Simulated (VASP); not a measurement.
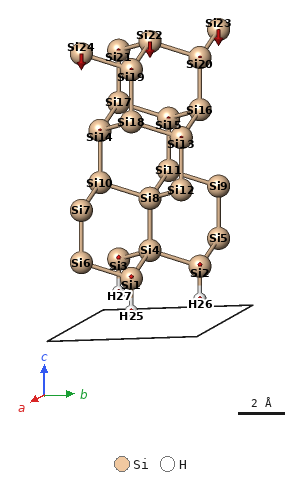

This is a relaxation of a slab of composition Si₈H. The starting structure is drawn; red arrows show the displacements, magnified 5 times.

A ball-and-stick model of the cell of the calculation, outlined in the plane, without the vacuum (origin shifted), seen slightly off an axis.

The run lets the atoms move in a fixed cell.

The calculation used VASP, Kohn-Sham DFT of a periodic cell, PBEsol, VASP PAW PBE potentials, recommended.

Input file:
```
SYSTEM = Si8H
ALGO = Fast
DIPOL = 0.5 0.5 0.500
EDIFF = 1E-6
EDIFFG = -0.02
ENCUT = 520
GGA = PS
IBRION = 2
IDIPOL = 3
ISIF = 2
ISMEAR = 0
KPAR = 8
LASPH = .True.
LCHARG = .False.
LDIPOL = .True.
LREAL = .False.
LWAVE = .False.
NELM = 120
NSW = 90
PREC = Accurate
SIGMA = 0.05
```

Command:
```bash
cat potpaw_PBE.64/Si/POTCAR potpaw_PBE.64/H/POTCAR > POTCAR
mpirun -np 8 vasp_std > vasp.out
```

Atoms of which element are displaced furthest, and by how much?

Answer. Silicon: up to 0.15 Å, against 0.03 Å for hydrogen.

What happened in the run?

Answer. After 17 geometry steps the energy has fallen by 0.199 eV per cell of the calculation. The largest force component goes from 0.78 to 0.0027 eV/Å. The largest moves relative to the layer's centre, 0.15 Å, are those of Si22, Si23 and Si24. Si22 goes along the normal (−c). Largest moves by element: Si 0.15 Å, H 0.03 Å. The cell doesn't change. Among the contacts that change: Si19–Si22 2.354 → 2.303 Å, Si16–Si20 2.354 → 2.370 Å, Si1–H25 1.500 → 1.508 Å, Si10–Si14 2.354 → 2.361 Å. Among the angles between lasting bonds that change: Si17–Si21–Si22 109.5° → 105.5°, Si22–Si21–Si23 109.5° → 113.2°.

Cost: the PBEsol relaxation behind this (27 atoms in its input) took 27 min of wall time on 8 MPI ranks of Intel Xeon 6975P-C (Granite Rapids). The host was shared, so the time is rough.
